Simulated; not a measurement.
Molecular dynamics of BaTe (part 1 of 3)

The run: molecular dynamics of BaTe (16 atoms in the cell). Method and program: DFT, PBEsol, plane waves, PAW, no spin polarisation.

The structure was built on a prototype by a generator. The geometry comes from this level: r2SCAN. It belongs to a series of runs on one base structure; here: npt_langevin at 800 K.

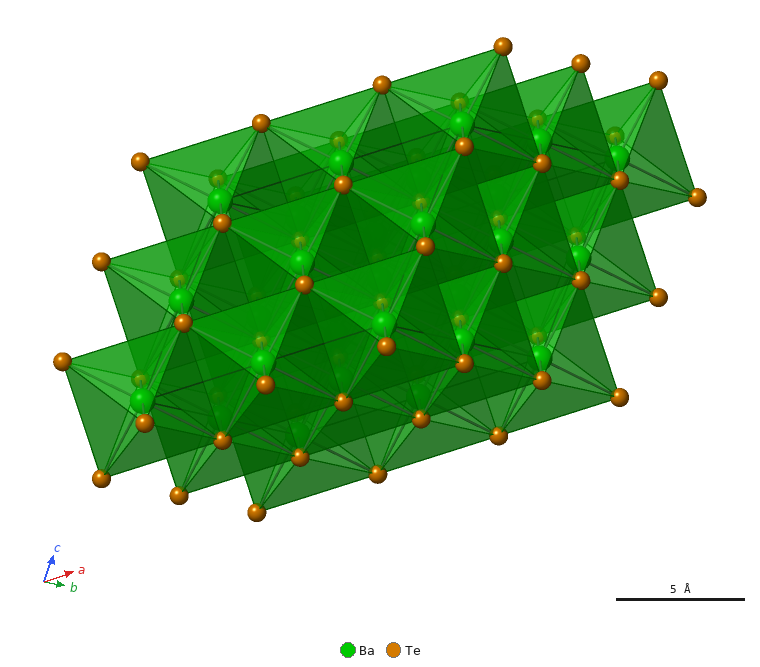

Fig. 1: The structure as given in the input (polyhedral view of the cell of the calculation, seen at an oblique angle; polyhedra are completed across the faces of the cell). An atom can appear more than once, as a periodic image.

### Input
```yaml
crystal:
  lattice:
    - [0.0, 7.064773669, 7.064773669]
    - [7.064773669, 0.0, 7.064773669]
    - [7.064773669, 7.064773669, 0.0]
  atoms:
    - { symbol: Ba, position: [0.0, 0.0, 0.0] }
    - { symbol: Te, position: [0.25, 0.25, 0.25] }
    - { symbol: Ba, position: [0.0, 0.0, 0.5] }
    - { symbol: Te, position: [0.25, 0.25, 0.75] }
    - { symbol: Ba, position: [0.0, 0.5, 0.0] }
    - { symbol: Te, position: [0.25, 0.75, 0.25] }
    - { symbol: Ba, position: [0.0, 0.5, 0.5] }
    - { symbol: Te, position: [0.25, 0.75, 0.75] }
    - { symbol: Ba, position: [0.5, 0.0, 0.0] }
    - { symbol: Te, position: [0.75, 0.25, 0.25] }
    - { symbol: Ba, position: [0.5, 0.0, 0.5] }
    - { symbol: Te, position: [0.75, 0.25, 0.75] }
    - { symbol: Ba, position: [0.5, 0.5, 0.0] }
    - { symbol: Te, position: [0.75, 0.75, 0.25] }
    - { symbol: Ba, position: [0.5, 0.5, 0.5] }
    - { symbol: Te, position: [0.75, 0.75, 0.75] }
kpoints:
  mp_grid: { grid: [2, 2, 2] }
hamiltonian:
  xc: pbesol
scf:
  occupations: { method: fermi_dirac, width: 0.069 }
md:
  ensemble: npt_langevin
  temperature: 800
  timestep: 1.0
  n_steps: 20
  initial_velocities: maxwell_boltzmann
  seed: 3777
```

Machine: 4 threads of Arm Neoverse V1, 112 GiB of memory available, shared host.

Run as:
```bash
dft run input.yaml --threads 4 --pin off --max-ram 3686MiB --backend cpu --events-out ev --progress --plain --runs-dir out
```

### Output
```
Warning: md: disabling space-group detection — thermal motion breaks the input geometry's symmetry, so no spatial operation reduces the k-mesh or symmetrises the density; time reversal is kept, so that k and −k are solved as one point where they differ and the mesh holds both, and exact exchange and, on two spinor components, a DFT+U term hold to it where the run has them: on two components no moment then forms, and a state that bears one, which a typed moment (crystal.atoms[].spin; refused beside efield: under a hybrid functional) reaches, can lie lower, under hf by electronvolts; crystal.symmetry.detect: false (a key that needs symmetry detection or time reversal refuses this as the deck is read) with time_reversal: false beside it drops time reversal too
Engine: dft, aarch64-unknown-linux-gnu
Pseudopotentials: kind: paw
Pseudopotential: Ba, paw, valence charge 10, recommended cutoff 420 eV (normal), Ba.paw
Pseudopotential: Te, paw, valence charge 16, recommended cutoff 420 eV (normal), Te.paw
Functional definition: PBEsol
  exchange = pbesol_x
  correlation = pbesol_c
Crystal: 16 atoms, lattice volume = 705.220 Å³
Basis set: ecut = 420 eV (smoothed over ±3.0 %; plane waves to 437.0 eV, density to 1747.9 eV), 14553 PW (Γ), exchange–correlation on 144×144×144 points (8 copies of the dense FFT grid, shifted against one another)
Bands: 125, of which v1, the nominal top of the filled ones, is band 104 counted from 1 (103 counted from 0)
Symmetry: 1 space group operations
k-points: 8
Non-local potential: Ba, projectors of the file, l = 0: 3, l = 1: 2, l = 2: 2, l = 3: 2
Non-local potential: Te, projectors of the file, l = 0: 2, l = 1: 2, l = 2: 2, l = 3: 2
PAW form: soft (Blöchl's): semilocal exchange-correlation on the pseudo side does not see the compensation charge
PAW frozen core: Ba, regenerated for the run's functional, and the local potential with it (the file was generated under x = pbe(κ = 0.804, μ = 0.2195149727645171), c = pbe(β = 0.06672455060314922))
PAW frozen core: Te, regenerated for the run's functional, and the local potential with it (the file was generated under x = pbe(κ = 0.804, μ = 0.2195149727645171), c = pbe(β = 0.06672455060314922))
PAW one-centre angular grid: Ba, 194 points (default); XC on 64 Gauss nodes
PAW one-centre angular grid: Te, 590 points (default); XC on 64 Gauss nodes
Initial density: superposition of atomic densities (neutral atoms: chi_scale 0, normalization atom), corrected by the library's trained network
Initial wavefunctions: pseudopotential atomic-orbital guess
Functional: x = pbesol(κ = 0.804, μ = 0.12345679012345678), c = pbesol(β = 0.046)
SCF iter   1: F=—  HF=-102141.443585 eV  |F-HF|=—  |Δ(HF+E_count)|=         —  Δρ=1.93e-3  dr2=5.43e-2  ethr=1.77e-3  ⟨swp⟩=15.4  Hψ=5419  notcnv=0  defer=3
preconditioner: auto → Resta (q_TF=auto, 2.226 Å⁻¹)  ε∞=2.9  [insulator: Δε(μ)=1.516 eV  Ē_g=10.666 eV  σ=0.069 eV  W_gap=1.00  n_scr=136 (ndim 8)  ℏωp=14.8 eV  f_vac=0.014  D(μ)=0.00/eV (n_scr^D=0)  ε∞_Penn≈2.9]
SCF iter   2: F=—  HF=-102141.426721 eV  |F-HF|=—  |Δ(HF+E_count)|=   1.69e-2  Δρ=8.69e-4  dr2=7.87e-3  ethr=2.61e-5  ⟨swp⟩=2.0  Hψ=1993  notcnv=0  defer=8
SCF iter   3: F=—  HF=-102141.426650 eV  |F-HF|=—  |Δ(HF+E_count)|=   7.08e-5  Δρ=2.96e-4  dr2=6.46e-4  ethr=3.78e-6  ⟨swp⟩=2.0  Hψ=1178  notcnv=0  defer=8
SCF iter   4: F=—  HF=-102141.426944 eV  |F-HF|=—  |Δ(HF+E_count)|=   2.94e-4  Δρ=3.53e-5  dr2=1.37e-5  ethr=3.11e-7  ⟨swp⟩=2.0  Hψ=1153  notcnv=0  defer=8
SCF iter   5: F=—  HF=-102141.426838 eV  |F-HF|=—  |Δ(HF+E_count)|=   1.06e-4  Δρ=9.64e-6  dr2=8.80e-7  ethr=6.57e-9  ⟨swp⟩=2.0  Hψ=1743  notcnv=0  defer=8
SCF iter   6: F=—  HF=-102141.426839 eV  |F-HF|=—  |Δ(HF+E_count)|=   8.96e-7  Δρ=2.95e-6  dr2=1.67e-7  ethr=4.23e-10  ⟨swp⟩=2.0  Hψ=1761  notcnv=0  defer=8
SCF iter   7: F=—  HF=-102141.426839 eV  |F-HF|=—  |Δ(HF+E_count)|=   2.51e-8  Δρ=1.17e-6  dr2=2.24e-8  ethr=8.01e-11  ⟨swp⟩=2.0  Hψ=1760  notcnv=0  defer=8
SCF iter   8: F=-102141.426839 eV  HF=-102141.426839 eV  |F-HF|=4.66e-10  |Δ(HF+E_count)|=   1.94e-9  Δρ=2.24e-7  dr2=4.80e-10  ethr=7.69e-12  ⟨swp⟩=5.0  Hψ=3839  notcnv=0
SCF 1 converged in 8 iterations: F = -102141.426839 eV  dr2 = 4.80e-10
  greatest PAW one-centre occupation: 0.998 electrons in one spin orbital (limit 2), on the Te atom at site 13 (counted from 0), in its partial waves of l = 2
md step     0: t =     0.00 fs  T =   750.0 K  F+E_penalty+E_count = -102141.42683922 eV  E_kin = 1.551120 eV  conserved = -102140.32785417 eV  P_inst = -1.2240 GPa  V = 705.2202 Å³  selection 1  (8 SCF iters)
Crystal: 16 atoms, lattice volume = 705.136 Å³
Initial density: handed on by an earlier stage of this run
Initial wavefunctions: those handed on with the density
iter 1 solved again at ethr=1.59e-7 eV; its pass at ethr=3.10e-3 eV (dr2=3.31e-4 eV) is discarded
SCF iter   1: F=—  HF=-102141.427572 eV  |F-HF|=—  |Δ(HF+E_count)|=         —  Δρ=1.82e-4  dr2=4.22e-4  ethr=1.59e-7  ⟨swp⟩=4.5  Hψ=6807  notcnv=0
preconditioner: auto → Resta (q_TF=auto, 2.226 Å⁻¹)  ε∞=2.9  [insulator: Δε(μ)=1.564 eV  Ē_g=10.674 eV  σ=0.069 eV  W_gap=1.00  n_scr=136 (ndim 8)  ℏωp=14.8 eV  f_vac=0.010  D(μ)=0.00/eV (n_scr^D=0)  ε∞_Penn≈2.9]
SCF iter   2: F=—  HF=-102141.427465 eV  |F-HF|=—  |Δ(HF+E_count)|=   1.07e-4  Δρ=7.94e-5  dr2=5.43e-5  ethr=1.59e-7  ⟨swp⟩=2.4  Hψ=1781  notcnv=0
SCF iter   3: F=—  HF=-102141.427472 eV  |F-HF|=—  |Δ(HF+E_count)|=   6.93e-6  Δρ=2.40e-5  dr2=4.74e-6  ethr=2.61e-8  ⟨swp⟩=2.0  Hψ=1801  notcnv=0
SCF iter   4: F=—  HF=-102141.427315 eV  |F-HF|=—  |Δ(HF+E_count)|=   1.58e-4  Δρ=4.39e-6  dr2=2.24e-7  ethr=2.28e-9  ⟨swp⟩=2.4  Hψ=1745  notcnv=0
SCF iter   5: F=—  HF=-102141.427315 eV  |F-HF|=—  |Δ(HF+E_count)|=   6.34e-8  Δρ=1.48e-6  dr2=1.98e-8  ethr=1.07e-10  ⟨swp⟩=2.0  Hψ=1818  notcnv=0
SCF iter   6: F=-102141.427315 eV  HF=-102141.427315 eV  |F-HF|=1.60e-10  |Δ(HF+E_count)|=   9.31e-9  Δρ=4.16e-7  dr2=1.67e-9  ethr=7.69e-12  ⟨swp⟩=5.0  Hψ=4358  notcnv=0
SCF 2 converged in 6 iterations: F = -102141.427315 eV  dr2 = 1.67e-9
  greatest PAW one-centre occupation: 0.998 electrons in one spin orbital (limit 2), on the Te atom at site 15 (counted from 0), in its partial waves of l = 2
md step     1: t =     1.00 fs  T =   732.3 K  F+E_penalty+E_count = -102141.42731461 eV  E_kin = 1.514418 eV  conserved = -102140.32785160 eV  P_inst = -1.2263 GPa  V = 705.1363 Å³  selection 1  (6 SCF iters)
[... from here on the SCF iterations and repeated set-up lines of each step are left out, up to the last step ...]
SCF 3 converged in 6 iterations: F = -102141.427673 eV  dr2 = 1.65e-9
md step     2: t =     2.00 fs  T =   729.5 K  F+E_penalty+E_count = -102141.42767295 eV  E_kin = 1.508647 eV  conserved = -102140.32785180 eV  P_inst = -1.2217 GPa  V = 705.0025 Å³  selection 1  (6 SCF iters)
SCF 4 converged in 6 iterations: F = -102141.429706 eV  dr2 = 1.90e-9
md step     3: t =     3.00 fs  T =   746.9 K  F+E_penalty+E_count = -102141.42970556 eV  E_kin = 1.544744 eV  conserved = -102140.32786795 eV  P_inst = -1.2012 GPa  V = 704.6179 Å³  selection 1  (6 SCF iters)
SCF 5 converged in 6 iterations: F = -102141.434643 eV  dr2 = 2.12e-9
md step     4: t =     4.00 fs  T =   742.7 K  F+E_penalty+E_count = -102141.43464278 eV  E_kin = 1.536044 eV  conserved = -102140.32788388 eV  P_inst = -1.1723 GPa  V = 703.8304 Å³  selection 1  (6 SCF iters)
SCF 6 converged in 4 iterations: F = -102141.439933 eV  dr2 = 1.31e-9
md step     5: t =     5.00 fs  T =   745.4 K  F+E_penalty+E_count = -102141.43993271 eV  E_kin = 1.541604 eV  conserved = -102140.32788855 eV  P_inst = -1.1356 GPa  V = 702.9086 Å³  selection 1  (4 SCF iters)
SCF 7 converged in 4 iterations: F = -102141.445208 eV  dr2 = 1.96e-9
md step     6: t =     6.00 fs  T =   769.8 K  F+E_penalty+E_count = -102141.44520804 eV  E_kin = 1.592020 eV  conserved = -102140.32790218 eV  P_inst = -1.0878 GPa  V = 701.8878 Å³  selection 1  (4 SCF iters)
SCF 8 converged in 4 iterations: F = -102141.450120 eV  dr2 = 2.78e-9
md step     7: t =     7.00 fs  T =   770.6 K  F+E_penalty+E_count = -102141.45011961 eV  E_kin = 1.593751 eV  conserved = -102140.32789787 eV  P_inst = -1.0444 GPa  V = 700.8065 Å³  selection 1  (4 SCF iters)
SCF 9 converged in 4 iterations: F = -102141.454276 eV  dr2 = 1.86e-9
md step     8: t =     8.00 fs  T =   773.0 K  F+E_penalty+E_count = -102141.45427604 eV  E_kin = 1.598763 eV  conserved = -102140.32790183 eV  P_inst = -0.9995 GPa  V = 699.7152 Å³  selection 1  (4 SCF iters)
SCF 10 converged in 4 iterations: F = -102141.457999 eV  dr2 = 2.36e-9
md step     9: t =     9.00 fs  T =   734.1 K  F+E_penalty+E_count = -102141.45799862 eV  E_kin = 1.518217 eV  conserved = -102140.32790254 eV  P_inst = -0.9650 GPa  V = 698.5715 Å³  selection 1  (4 SCF iters)
SCF 11 converged in 6 iterations: F = -102141.460527 eV  dr2 = 2.54e-9
md step    10: t =    10.00 fs  T =   713.6 K  F+E_penalty+E_count = -102141.46052678 eV  E_kin = 1.475773 eV  conserved = -102140.32788588 eV  P_inst = -0.9261 GPa  V = 697.4808 Å³  selection 1  (6 SCF iters)
SCF 12 converged in 4 iterations: F = -102141.461359 eV  dr2 = 3.33e-9
md step    11: t =    11.00 fs  T =   748.5 K  F+E_penalty+E_count = -102141.46135900 eV  E_kin = 1.548003 eV  conserved = -102140.32788246 eV  P_inst = -0.8741 GPa  V = 696.5174 Å³  selection 1  (4 SCF iters)
SCF 13 converged in 4 iterations: F = -102141.460974 eV  dr2 = 2.32e-9
md step    12: t =    12.00 fs  T =   735.9 K  F+E_penalty+E_count = -102141.46097363 eV  E_kin = 1.522054 eV  conserved = -102140.32787871 eV  P_inst = -0.8391 GPa  V = 695.6228 Å³  selection 1  (4 SCF iters)
SCF 14 converged in 4 iterations: F = -102141.460242 eV  dr2 = 2.48e-9
md step    13: t =    13.00 fs  T =   682.7 K  F+E_penalty+E_count = -102141.46024221 eV  E_kin = 1.411905 eV  conserved = -102140.32787543 eV  P_inst = -0.8156 GPa  V = 694.7000 Å³  selection 1  (4 SCF iters)
SCF 15 converged in 4 iterations: F = -102141.459253 eV  dr2 = 2.08e-9
md step    14: t =    14.00 fs  T =   635.3 K  F+E_penalty+E_count = -102141.45925297 eV  E_kin = 1.313914 eV  conserved = -102140.32786565 eV  P_inst = -0.7891 GPa  V = 693.7540 Å³  selection 1  (4 SCF iters)
SCF 16 converged in 4 iterations: F = -102141.457817 eV  dr2 = 2.93e-9
md step    15: t =    15.00 fs  T =   646.4 K  F+E_penalty+E_count = -102141.45781750 eV  E_kin = 1.336788 eV  conserved = -102140.32787655 eV  P_inst = -0.7423 GPa  V = 692.7807 Å³  selection 1  (4 SCF iters)
SCF 17 converged in 4 iterations: F = -102141.455759 eV  dr2 = 3.23e-9
md step    16: t =    16.00 fs  T =   634.7 K  F+E_penalty+E_count = -102141.45575924 eV  E_kin = 1.312622 eV  conserved = -102140.32787420 eV  P_inst = -0.7009 GPa  V = 691.7772 Å³  selection 1  (4 SCF iters)
SCF 18 converged in 4 iterations: F = -102141.452745 eV  dr2 = 2.49e-9
md step    17: t =    17.00 fs  T =   658.6 K  F+E_penalty+E_count = -102141.45274495 eV  E_kin = 1.362080 eV  conserved = -102140.32787869 eV  P_inst = -0.6483 GPa  V = 690.7953 Å³  selection 1  (4 SCF iters)
SCF 19 converged in 4 iterations: F = -102141.448769 eV  dr2 = 2.41e-9
md step    18: t =    18.00 fs  T =   646.0 K  F+E_penalty+E_count = -102141.44876874 eV  E_kin = 1.336056 eV  conserved = -102140.32786938 eV  P_inst = -0.6087 GPa  V = 689.8581 Å³  selection 1  (4 SCF iters)
SCF 20 converged in 4 iterations: F = -102141.443783 eV  dr2 = 1.74e-9
md step    19: t =    19.00 fs  T =   654.6 K  F+E_penalty+E_count = -102141.44378305 eV  E_kin = 1.353780 eV  conserved = -102140.32786342 eV  P_inst = -0.5655 GPa  V = 689.0101 Å³  selection 1  (4 SCF iters)
Crystal: 16 atoms, lattice volume = 688.129 Å³
Basis set: ecut = 420 eV (smoothed over ±3.0 %; plane waves to 437.0 eV, density to 1747.9 eV), 14211 PW (Γ), exchange–correlation on 144×144×144 points (8 copies of the dense FFT grid, shifted against one another)
iter 1 solved again at ethr=1.90e-7 eV; its pass at ethr=3.10e-3 eV (dr2=3.95e-4 eV) is discarded
SCF iter   1: F=—  HF=-102141.438685 eV  |F-HF|=—  |Δ(HF+E_count)|=         —  Δρ=1.89e-4  dr2=4.11e-4  ethr=1.90e-7  ⟨swp⟩=3.5  Hψ=6133  notcnv=0
preconditioner: auto → Resta (q_TF=auto, 2.235 Å⁻¹)  ε∞=3.0  [insulator: Δε(μ)=1.513 eV  Ē_g=10.686 eV  σ=0.069 eV  W_gap=1.00  n_scr=136 (ndim 8)  ℏωp=15.0 eV  f_vac=0.007  D(μ)=0.00/eV (n_scr^D=0)  ε∞_Penn≈3.0]
SCF iter   2: F=—  HF=-102141.438567 eV  |F-HF|=—  |Δ(HF+E_count)|=   1.17e-4  Δρ=7.98e-5  dr2=5.11e-5  ethr=1.90e-7  ⟨swp⟩=2.0  Hψ=1793  notcnv=0
SCF iter   3: F=—  HF=-102141.438575 eV  |F-HF|=—  |Δ(HF+E_count)|=   7.35e-6  Δρ=2.51e-5  dr2=4.83e-6  ethr=2.46e-8  ⟨swp⟩=2.0  Hψ=1815  notcnv=0
SCF iter   4: F=—  HF=-102141.438420 eV  |F-HF|=—  |Δ(HF+E_count)|=   1.55e-4  Δρ=4.85e-6  dr2=3.10e-7  ethr=2.32e-9  ⟨swp⟩=2.1  Hψ=1798  notcnv=0
SCF iter   5: F=—  HF=-102141.438420 eV  |F-HF|=—  |Δ(HF+E_count)|=   6.76e-8  Δρ=1.72e-6  dr2=3.14e-8  ethr=1.49e-10  ⟨swp⟩=2.0  Hψ=1804  notcnv=0
SCF iter   6: F=-102141.438420 eV  HF=-102141.438420 eV  |F-HF|=4.22e-10  |Δ(HF+E_count)|=   1.09e-8  Δρ=5.11e-7  dr2=2.45e-9  ethr=7.69e-12  ⟨swp⟩=5.0  Hψ=4332  notcnv=0
SCF 21 converged in 6 iterations: F = -102141.438420 eV  dr2 = 2.45e-9
md step    20: t =    20.00 fs  T =   628.4 K  F+E_penalty+E_count = -102141.43841962 eV  E_kin = 1.299568 eV  conserved = -102140.32787492 eV  P_inst = -0.5316 GPa  V = 688.1289 Å³  selection 1  (6 SCF iters)
Basis set: ecut = 420 eV, 13539 PW (Γ), exchange–correlation on 144×144×144 points (8 copies of the dense FFT grid, shifted against one another)
Initial wavefunctions: pseudopotential atomic-orbital guess (no wavefunctions were taken with the density)
iter 1 solved again at ethr=1.54e-8 eV; its pass at ethr=3.10e-3 eV (dr2=3.20e-5 eV) is discarded
SCF iter   1: F=—  HF=-102141.438478 eV  |F-HF|=—  |Δ(HF+E_count)|=         —  Δρ=1.40e-6  dr2=4.15e-9  ethr=1.54e-8  ⟨swp⟩=4.5  Hψ=9752  notcnv=0
preconditioner: auto → Resta (q_TF=auto, 2.235 Å⁻¹)  ε∞=3.0  [insulator: Δε(μ)=1.514 eV  Ē_g=10.686 eV  σ=0.069 eV  W_gap=1.00  n_scr=136 (ndim 8)  ℏωp=15.0 eV  f_vac=0.007  D(μ)=0.00/eV (n_scr^D=0)  ε∞_Penn≈3.0]
SCF iter   2: F=—  HF=-102141.438330 eV  |F-HF|=—  |Δ(HF+E_count)|=   1.48e-4  Δρ=7.18e-7  dr2=1.15e-9  ethr=1.99e-12  ⟨swp⟩=5.6  Hψ=4351  notcnv=0
SCF iter   3: F=-102141.438330 eV  HF=-102141.438330 eV  |F-HF|=1.46e-11  |Δ(HF+E_count)|=   1.31e-9  Δρ=1.56e-7  dr2=2.07e-10  ethr=1.00e-12  ⟨swp⟩=2.0  Hψ=3658  notcnv=0
SCF 22 converged in 3 iterations: F = -102141.438330 eV  dr2 = 2.07e-10
```

The PBEsol dynamics run behind this (16 atoms in its input) needed 4.3 min of wall time on 4 threads of Arm Neoverse V1. The machine was shared with other jobs. The program was a development build.
